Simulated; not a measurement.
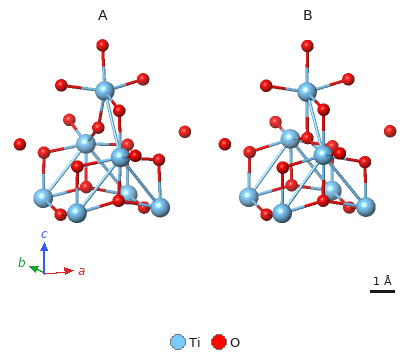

Two geometries of a defect cell of composition Ti₃₅O₇₁, drawn at one scale. One is the start of a relaxation, the other its converged end. Style: ball-and-stick. Shown: the atoms within 4.2 Å of the atom that moves most (axes of the cell of the calculation (origin shifted)), slightly off an axis.

These are results of DFT, PBEsol, PAW, plane waves, not measurements. (plane-wave cutoff 420 eV; k-point mesh 1 × 1 × 1; mesh shifted by (0.25, 0.25, 0.25); no spin polarisation; atoms relaxed in a fixed cell; force threshold 0.03 eV/Å; at most 80 steps)

### Which geometry has the lower energy?

Structure A is the relaxed one. The atom that moves furthest is an O atom (0.56 Å along [0 1 1]). Largest moves by element: O 0.56 Å, Ti 0.40 Å. The cell doesn't change. Among the contacts that change: O–Ti 1.930 → 2.653 Å, Ti–Ti 3.006 → 3.491 Å, O–Ti 1.920 → 2.184 Å, O–Ti 1.988 → 1.829 Å. Near contacts open, among them: O–Ti (1.93 → 2.65 Å). Among the angles between lasting bonds that change: Ti–O–Ti 101.5° → 143.6°, Ti–O–Ti 157.5° → 155.1°. After 9 geometry steps the energy has fallen by 6.591 eV per cell of the calculation. Largest force component: 5.3 eV/Å at the start, 0.026 eV/Å at the end. The run took 23 s on 1 × NVIDIA GB300 Max-Q with 8 threads of Arm Neoverse-V2, peak memory 2.3 GiB.
